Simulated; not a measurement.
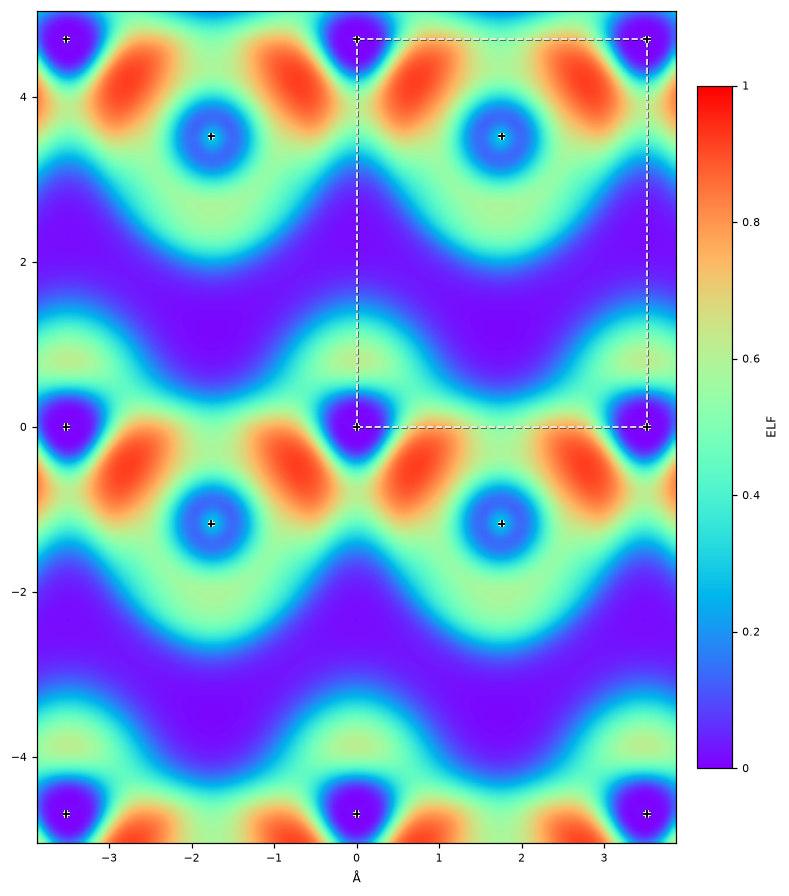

The ELF on a plane through atoms (crosses mark nuclei in the plane).

The calculation used an electronic-structure code, DFT, HSE06, plane waves, PAW.

Candidates:
A. BAs, a = 3.52 Å, b = 3.52 Å, c = 4.69 Å, α = 90.00°, β = 90.00°, γ = 90.00°. Space group I-4m2; started from the zincblende prototype, which need not be the ambient phase; changed on purpose from its base cell (epitaxial xy strain +4.0%); computed pressure about −9 GPa in this cell.
B. InSb, a = 4.82 Å, b = 4.82 Å, c = 6.27 Å, α = 90.00°, β = 90.00°, γ = 90.00°. Space group I-4m2; started from the zincblende prototype, which need not be the ambient phase; changed on purpose from its base cell (epitaxial xy strain +4.0%).

Which candidate gave the map?

Candidate A: BAs on the (010) plane of the conventional cell, which holds B and As. B–As (2.11 Å): the ELF peaks at about 0.90 between the atoms: a covalent bond.

Timing: of two timed runs behind this (HSE06 single point; inputs of 2 atoms), the shorter took 12 s of wall time and the longer 16 s, on one NVIDIA H100 GPU, with 2 threads of AMD EPYC 7R13 (Zen 3). The hosts were shared, so the times are rough. The program was a development build.
